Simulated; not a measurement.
```yaml
crystal:
  lattice:
    - [4.33646, 0.00000, 0.00000]
    - [-2.16823, 3.75549, 0.00000]
    - [0.00000, 0.00000, 4.11887]
  atoms:
    - { symbol: Fe, position: [0.33333, 0.66667, 0.50000] }
    - { symbol: Fe, position: [0.66667, 0.33333, 0.50000] }
    - { symbol: Co, position: [0.00000, 0.67003, 0.00000] }
    - { symbol: Co, position: [0.67003, 0.00000, 0.00000] }
    - { symbol: Co, position: [0.32997, 0.32997, 0.00000] }
    - { symbol: Co, position: [0.00000, 0.00000, 0.50000] }
```

Space group P-62m; a structure generated by program, which may or may not match a known phase; spin-polarised.

Level of theory: DFT PBE, scalar-relativistic, plane waves, PAW.

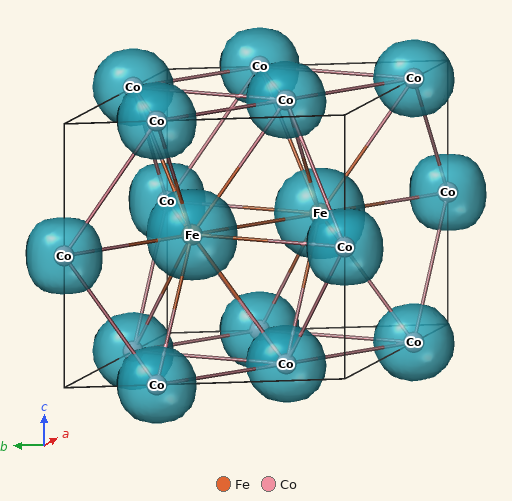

FeCo2. Isosurface of the spin density at −0.4 e/Å³ (cyan), seen at an oblique angle. Sticks mark near contacts.

Core electrons are frozen (PAW), and the valence fields are smoothed inside the atomic spheres.

Describe the spin distribution.

The largest spin moments sit on Fe: −2.5 μB (×2); Co: −1.7 μB (×4) in one cell of 6 atoms: parallel main moments (a ferromagnetic arrangement) in this solution. The cell of the calculation (6 atoms) carries 11.3 μB of net spin moment.

The run behind this (6 atoms in its input, 2 SCF iterations) took 3.7 min (wall time) on 4 threads of AMD EPYC (Zen 3), with a peak memory of 1 GiB. Command: `dft run input.yaml --threads 4 --pin off --max-ram 8192MiB --backend cpu --events-out ev --progress --plain --runs-dir out`. The host was shared, so the time is rough. The program was a development build.
